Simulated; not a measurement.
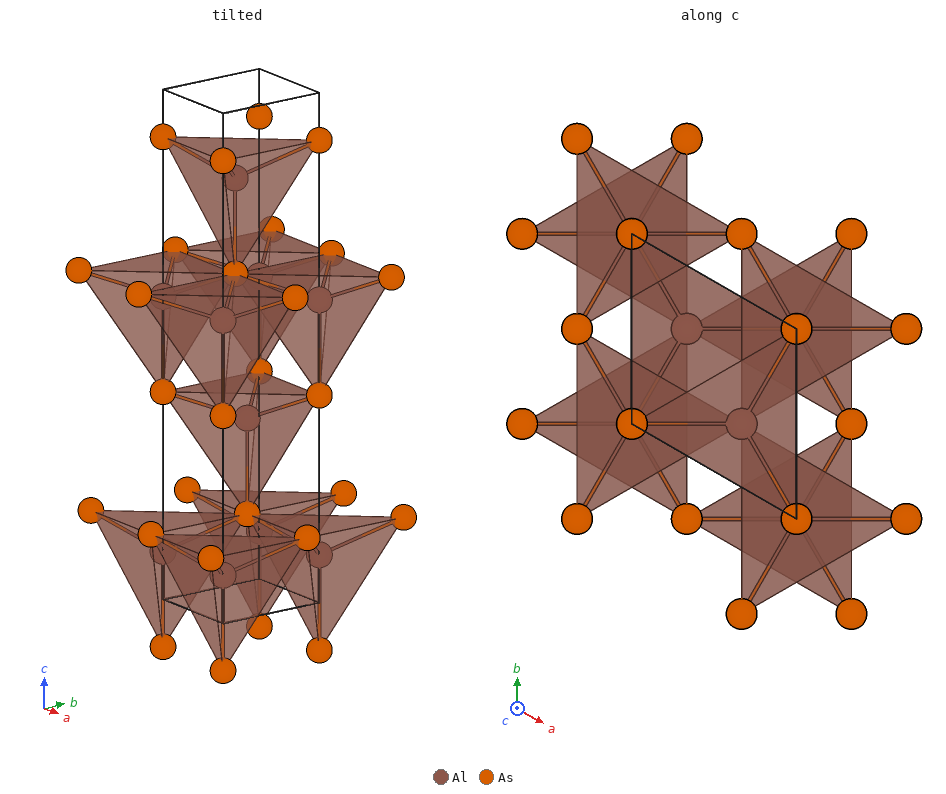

Polyhedral drawing of the structure, looking slightly off an axis and along the c axis. The conventional unit cell is outlined; an atom on or near a face, edge or corner is repeated at each equivalent position. Some neighbours outside the box are added. Cell: a = 4.05 Å, b = 4.05 Å, c = 13.26 Å, α = 90.00°, β = 90.00°, γ = 120.00°.

The structure comes from a structure type filled with these elements by a generator (whether the compound takes this form wasn't checked). Earlier steps of the study may have refined or changed the cell and positions. A calculation with the program used it as input.

### State composition, symmetry and coordination.

Its composition is AlAs. Space group P6_3mc (No. 186), lattice primitive hexagonal. The cell comprises 4 formula units: 4 Al, 4 As. The polyhedra are AlAs4 tetrahedra; they share corners. Al is coordinated by four As in a tetrahedral arrangement at about 2.5 Å. Each As atom has four Al in a tetrahedral arrangement at about 2.5 Å around it. The bonds build a three-dimensional framework.

Electronic-structure method: unnamed code, DFT PBEsol, scalar-relativistic, plane waves, PAW. Parameters: wavefunction cutoff 420 eV, 12×12×2 k-mesh, Gaussian smearing of 0.02 eV, no spin polarisation.

### What does the calculation say: metal or gapped?

A semiconductor at this level, with a gap of 1.55 eV, indirect.

### Predict the Bader charges.

Al +1.93 e; As -1.93 e.

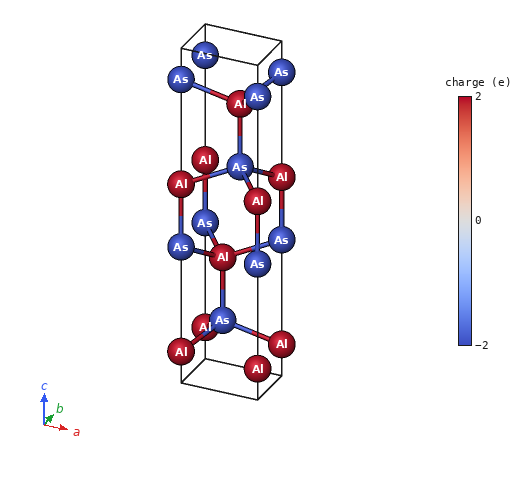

The atoms coloured by those charges. The run's cell of 8 atoms is drawn.

### Does this geometry sit at a stationary point of the energy?

No. All forces vanish to within 0.01 eV/Å. The pressure is -1.9 GPa, so the cell would contract.

The PBEsol single point behind this (8 atoms in its input) needed 64 s of wall time on 4 threads of Arm Neoverse V1, with a peak memory of 1.1 GiB. Launch command: `dft run input.yaml --threads 4 --pin off --max-ram 8192MiB --backend cpu --events-out ev --progress --plain --runs-dir out`. The host was shared, and the program was a development build.
